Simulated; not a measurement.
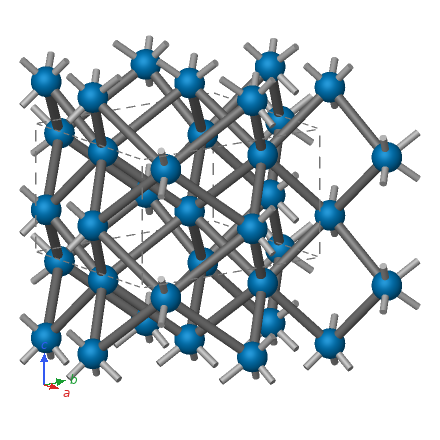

A cut-out of a periodic net derived from a crystal structure. Nodes are coloured by topological kind. Edges to nodes outside the piece are drawn as stubs.

**What net is this?**

A uninodal 6-connected, three-periodic net. It is the acs net, known from WC.

**Give point symbol and coordination sequence.**

4^9.6^6, sequence 6, 20, 42, 74, 114, 164.

Where the net comes from. The compound is SnP₃ (space group P6_3/mmc, No. 194), taken as coordinates from a relaxation with DFT PBE, scalar-relativistic, plane waves, PAW; the starting structure was generated, so it need not be a known form of this composition. Bonds are taken as P–P below 2.8 Å and P–Sn below 3.3 Å. Atoms with one bond or none are removed and atoms with two bonds are replaced by edges, until no such atom is left. Sn and P are 6-connected nodes.

The PBE cell relaxation behind this (8 atoms in its input) took 54 s of wall time on one thread (processor not recorded). The program was a development build.
